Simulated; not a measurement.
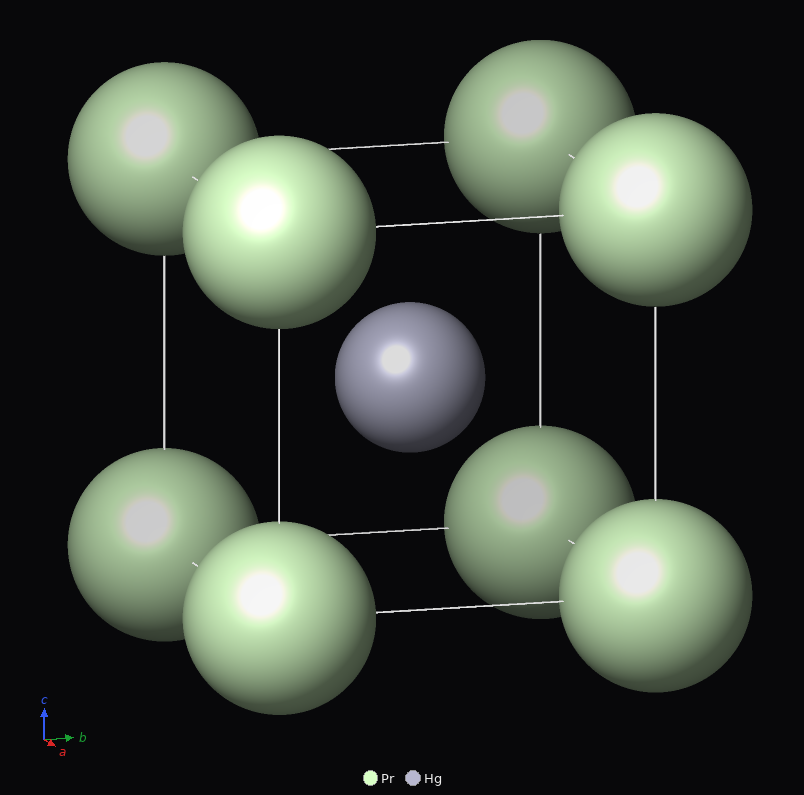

The crystal in a spheres-only representation, seen slightly off an axis. Atoms at the boundary of the conventional unit cell (the box) are drawn once for each face, edge or corner they touch.

Question: What is the chemical formula?

Answer: PrHg. The cell holds 1 Pr, 1 Hg, counting shared atoms by their share.

Question: Which of the Bravais lattices applies?

Answer: Primitive cubic.

Question: Identify the space group.

Answer: Pm-3m (No. 221), with Pr on 1a and Hg on 1b.

Question: Identify the structure type.

Answer: Caesium chloride (CsCl, B2) type.

The structure comes from a structure type known for this compound. The cell was then strained or its atoms displaced on purpose. It was the input of a calculation with the program.

Time and hardware: the PBE+U single point behind this (2 atoms in its input) took 16 s (wall time) on 2 threads of Intel Xeon 6975P-C (Granite Rapids), with a peak memory of 0.73 GiB. The host was shared with other jobs. The program was a development build.
